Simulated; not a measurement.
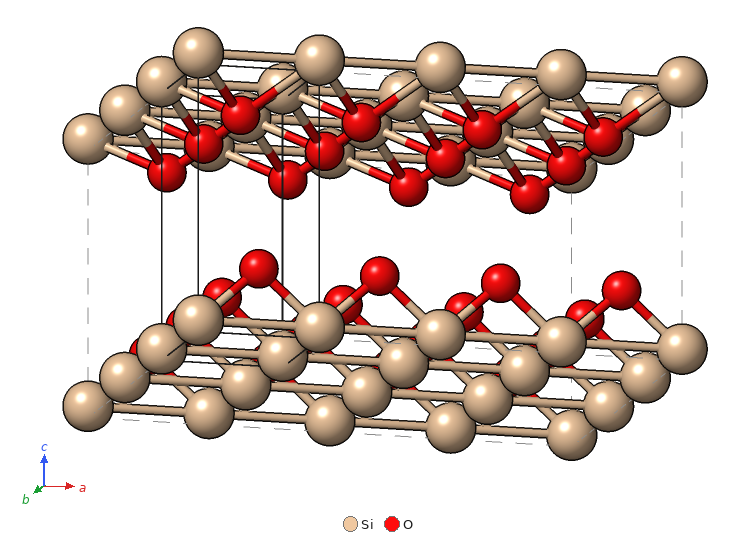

A ball-and-stick rendering, viewed from a general direction. Solid lines give the conventional unit cell, repeated here 4×3×1 times.

SiO$_{2}$, space group Pmm2 (No. 25), a = 2.47 Å, b = 2.71 Å, c = 5.39 Å, α = 90.00°, β = 90.00°, γ = 90.00°.

Results below were computed with an electronic-structure code, DFT PBE, scalar-relativistic, plane waves, PAW; the settings were a basis cut at 420 eV, a 12×10×6 grid in reciprocal space, Gaussian smearing of 0.02 eV, no spin polarisation.

How large a gap does the method give, if there is one?

Answer. A semiconductor at this level, with a gap of 0.91 eV on the k-mesh (the true edges may lie between mesh points, so the gap can be somewhat smaller).

Its origin is a structure type filled with these elements by a generator (whether the compound takes this form wasn't checked). Cell shown after relaxation with DFT PBE, scalar-relativistic, plane waves, PAW.

Cost: the PBE cell relaxation behind this (3 atoms in its input) took 71 s on one thread of Intel Xeon Platinum 8488C (Sapphire Rapids), with a peak memory of 0.42 GiB. The host was shared, so the time is rough. The program was a development build.
